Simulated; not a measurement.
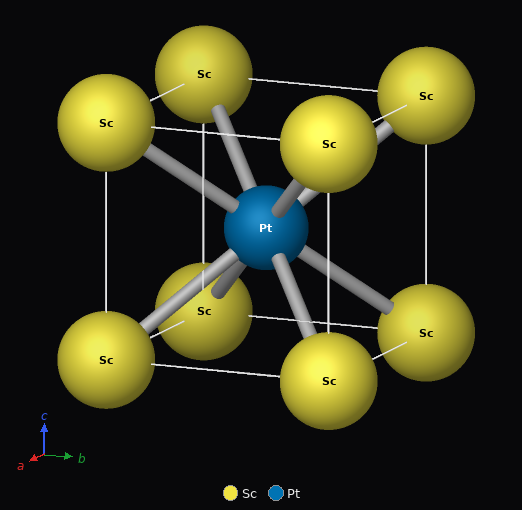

The crystal in a ball-and-stick representation, seen slightly off an axis. The conventional unit cell is drawn as a box.

### What ratio of elements does the structure have?

ScPt. The cell holds 1 Sc, 1 Pt, counting shared atoms by their share.

### Give the space group.

Pm-3m (No. 221), with Sc on 1a and Pt on 1b.

### Which textbook structure type do you recognise?

Caesium chloride (CsCl, B2) type.

### How far does the bonding extend?

The bonds build a three-dimensional framework.

The initial geometry was a structure type known for this compound. The cell was then set to another volume. A calculation with the program used it as input.

Run time: the r2SCAN single point behind this (2 atoms in its input) took 2.2 s on 2 threads of Arm Neoverse V2, with a peak memory of 0.4 GiB. The host was shared, so the time is rough. The program was a development build.
